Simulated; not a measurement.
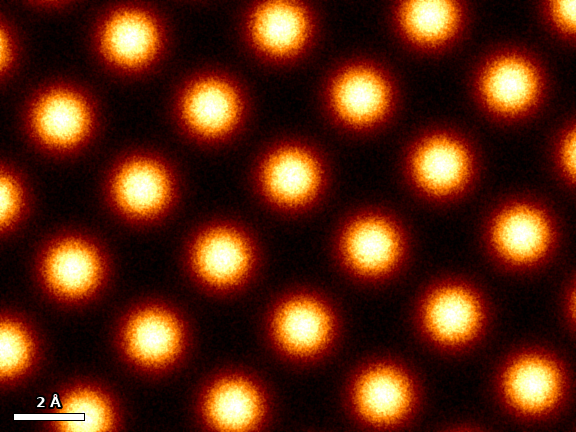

Z-contrast image of InSb (Fm-3m, No. 225). Simulated incoherent Z contrast: every atom adds Z^1.8 spread by a probe of 1.30 Å full width; channelling and multiple scattering are left out. The probe carries 25 % of its weight in a tail 2.5 times as wide. Shot noise was added. Atomic positions: coordinates from a relaxation with the program, DFT, PAW plane waves, r2scan, spin-orbit; the starting structure was generated, so it need not be a known form of this composition.

```yaml
crystal:
  lattice:
    - [6.08660, 0.00000, 0.00000]
    - [0.00000, 6.08660, 0.00000]
    - [0.00000, 0.00000, 6.08660]
  atoms:
    - { symbol: In, position: [0.00000, 0.00000, 0.00000] }
    - { symbol: Sb, position: [0.50000, 0.00000, 0.00000] }
    - { symbol: In, position: [0.00000, 0.50000, 0.50000] }
    - { symbol: Sb, position: [0.50000, 0.50000, 0.50000] }
    - { symbol: In, position: [0.50000, 0.00000, 0.50000] }
    - { symbol: Sb, position: [0.00000, 0.00000, 0.50000] }
    - { symbol: In, position: [0.50000, 0.50000, 0.00000] }
    - { symbol: Sb, position: [0.00000, 0.50000, 0.00000] }
```

Which beam direction gives this image, [110], [001], [210] or [111]? (Directions equivalent by symmetry count as one.)

[001]. The projected cells are 3.73 × 3.73 Å, 109° for [110]; 3.04 × 3.04 Å, 90° for [001]; 1.36 × 3.04 Å, 90° for [210]; 2.48 × 2.48 Å, 120° for [111], and the image repeats as the [001] one does.

Run time: the run behind this (2 atoms in its input) took 96 s on 2 threads of Arm Neoverse N1, with a peak memory of 0.72 GiB. Command: `dft run input.yaml --threads 2 --pin off --max-ram 3584MiB --backend cpu --events-out ev --progress --plain --runs-dir out`. The host was shared with other jobs. The program was a development build.
